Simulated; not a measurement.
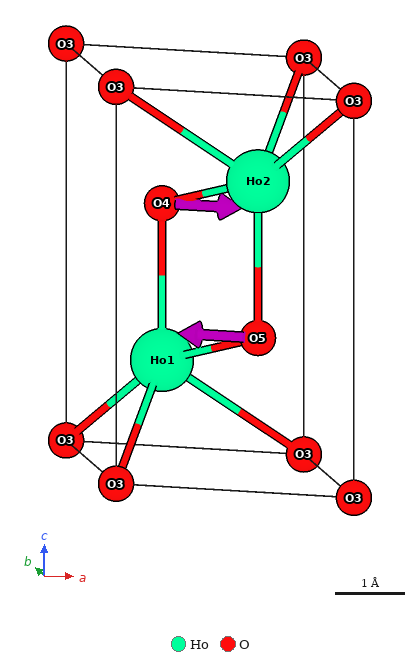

One vibrational mode of solid Ho₂O₃ (a generated structure) at the zone centre. The purple arrows give the relative displacements of the atoms. The picture is a ball-and-stick view of the cell of the calculation, seen slightly off an axis.

Computed with DFT PBE, scalar-relativistic, plane waves, PAW; 4f electrons in the core of a trivalent norm-conserving potential. (plane-wave cutoff 690 eV; k-point mesh 6 × 6 × 4; occupations fixed; no spin polarisation)

Frequencies are those without the non-analytic (LO–TO) term.

### Give the symmetry, activity and frequency of this mode.

This is the E_g mode (doubly degenerate; one member of the set is drawn) at 491 cm⁻¹, the highest optical level, Raman-active by symmetry. The O (1a) atoms stay at rest; the Ho atoms hardly move; all motion is along a; atoms of one kind move against one another, with no net shift of their sublattice; it stretches the shortest Ho–O bonds (2.19 Å); the kinetic energy is shared as O 98 %, Ho 2 %.

Cost: the PBE phonon run behind this needed 15 min on one thread of AMD EPYC (Zen 3), with a peak memory of 1 GiB. Launch command: `dft run input.yaml --threads 1 --pin off --max-ram 2560MiB --backend cpu --events-out ev --progress --plain --runs-dir out`. The host was shared, so the time is rough. The program was a development build.
